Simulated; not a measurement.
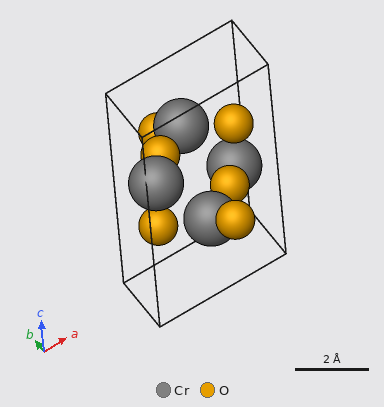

The image is a spheres-only drawing of a crystal, viewed slightly off an axis. The cell (the run's own, in a reduced setting) is drawn as a box.

```cif
data_structure
_symmetry_space_group_name_H-M 'P 1'
_symmetry_Int_Tables_number 1
_cell_length_a 4.8573
_cell_length_b 4.8883
_cell_length_c 5.3281
_cell_angle_alpha 62.993
_cell_angle_beta 63.018
_cell_angle_gamma 60.287
_cell_volume 93.52
loop_
_atom_site_label
_atom_site_type_symbol
_atom_site_fract_x
_atom_site_fract_y
_atom_site_fract_z
_atom_site_occupancy
Cr1 Cr 0.09942 0.10712 0.69544 1
Cr2 Cr 0.39941 0.40102 0.81334 1
Cr3 Cr 0.89127 0.89826 0.29906 1
Cr4 Cr 0.61001 0.60875 0.19462 1
O1 O 0.25350 0.80177 0.24973 1
O2 O 0.79340 0.68980 0.28341 1
O3 O 0.69934 0.23336 0.24142 1
O4 O 0.75018 0.20917 0.73544 1
O5 O 0.19387 0.28370 0.76641 1
O6 O 0.30492 0.74510 0.73787 1
```

Results below were computed with an electronic-structure code, DFT, PAW plane waves, r2SCAN; the settings were plane-wave cutoff 500 eV, k-points about 0.31 Å⁻¹ apart, Gaussian smearing of 0.028 eV, collinear spins.

### Describe the magnetic solution.

In the lowest state found: ferrimagnetic (within this cell). Site moments: 1 Cr +0.5 μB and 1 Cr −0.3 μB. The net spin moment of the whole cell is 0.4 μB.

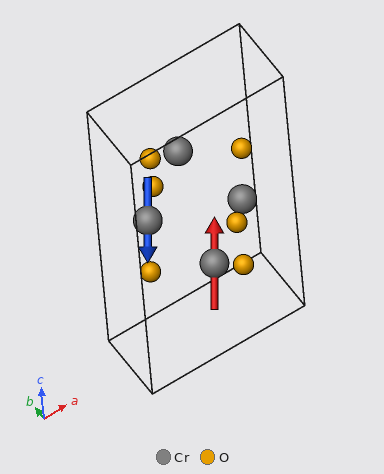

Arrows are the site magnetic moments above 0.25 μB (those induced on non-metal atoms are left out); longer means larger, and red and blue are up and down (without spin-orbit coupling the axis itself is arbitrary).

What is drawn is a known structure type with the cell strained and the atoms shaken on purpose; it hasn't been relaxed. An electronic-structure calculation with the program was run on it.

At this level of theory the cell isn't at rest (compressed, at 194 GPa and force components up to 12.1 eV/Å), so its distances can differ from those at equilibrium, the more so the softer the solid, and its magnetic state may change on relaxation.

Cost: the run behind this (10 atoms in its input) took 5 min on 2 threads (processor not recorded). The program was a development build.
